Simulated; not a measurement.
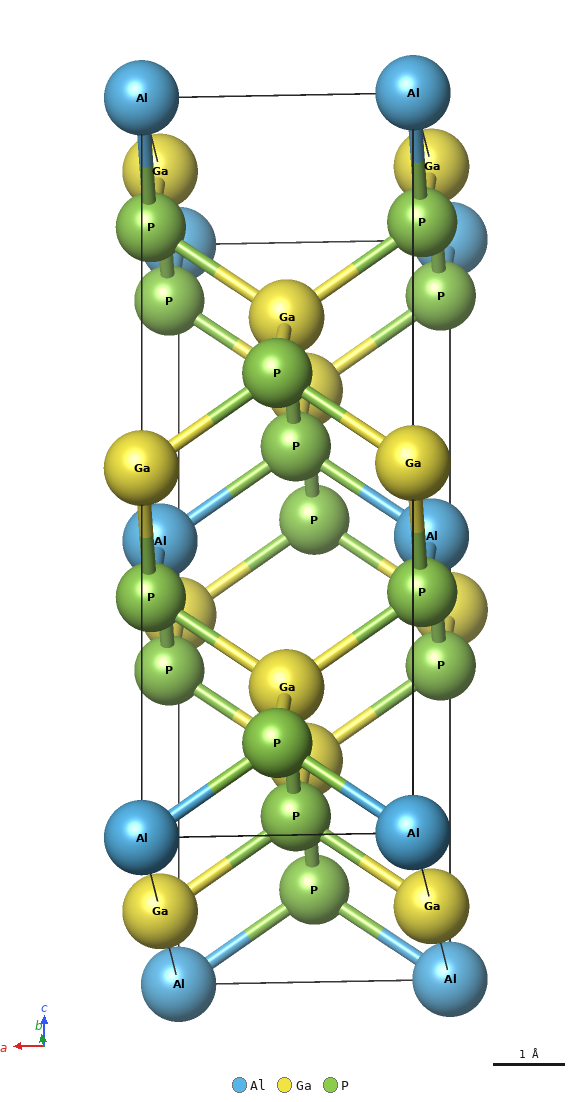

Shown here is a ball-and-stick view of the crystal, taken from a general direction. The lines enclose the conventional unit cell; boundary atoms appear with their images.

AlGa3P4, space group Amm2 (No. 38), a = 3.86 Å, b = 7.72 Å, c = 10.91 Å, α = 90.00°, β = 90.00°, γ = 90.00°.

Level of theory and settings: difference of finished runs, DFT, r2SCAN, plane waves, PAW, a basis cut at 500 eV.

> Metal or not?

A semiconductor at this level, with a gap of 1.87 eV.

The model was built from a structure type filled with these elements by a generator (whether the compound takes this form wasn't checked). Earlier steps of the study, as a rule a relaxation of our own, may have changed the cell and positions, so they can lie some per cent off the listed ones. It went into a calculation with the program.
